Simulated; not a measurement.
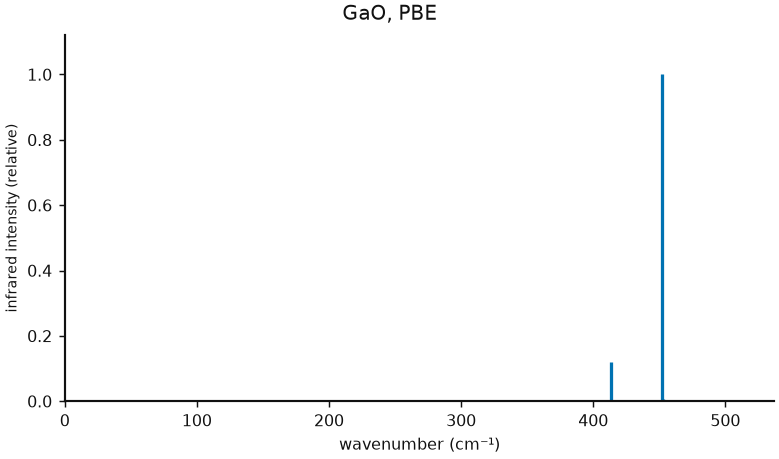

Plotted: infrared spectrum of the zone-centre phonons for GaO, space group P-6m2 (No. 187) (cell built by us, not taken from a database). The spectrum is scaled to its strongest line. These are zero-field (TO) frequencies; inactive modes don't show.

Structure:
```yaml
crystal:
  lattice:
    - [3.10022, 0.00000, 0.00000]
    - [-1.55011, 2.68487, 0.00000]
    - [0.00000, 0.00000, 14.37512]
  atoms:
    - { symbol: Ga, position: [0.33333, 0.66667, 0.41290] }
    - { symbol: Ga, position: [0.33333, 0.66667, 0.58710] }
    - { symbol: Ga, position: [0.00000, 0.00000, 0.08710] }
    - { symbol: Ga, position: [0.00000, 0.00000, 0.91290] }
    - { symbol: O, position: [0.66667, 0.33333, 0.13796] }
    - { symbol: O, position: [0.66667, 0.33333, 0.86204] }
    - { symbol: O, position: [0.00000, 0.00000, 0.36200] }
    - { symbol: O, position: [0.00000, 0.00000, 0.63800] }
```

Computed with an electronic-structure code: infrared-active and silent optical phonons at the zone centre of an insulator with atoms at rest in the given cell, intensity summed over the level, zero macroscopic field, imaginary frequencies are negative; PAW. Level: PBE, no spin polarisation.

- wave cutoff: 420 eV
- k mesh: 12×12×2
- occupations: fixed
- volume relative to the relaxed cell: 0.98

Which are the strongest infrared lines?

Answer. The strongest infrared line is at 452.2 cm⁻¹, followed by 413.2 (12 % of it).

Caveats: response not fully shown to be converged on the k mesh; weakly bound, no dispersion correction.

Time and hardware: the PBE phonon run behind this took 4.2 min of wall time on 2 threads of Intel Xeon 6975P-C (Granite Rapids), with a peak memory of 2.2 GiB. Launch command: `dft run input.yaml --threads 2 --pin off --max-ram 6144MiB --backend cpu --events-out ev --progress --plain --runs-dir out`. The host was shared, and the program was a development build.
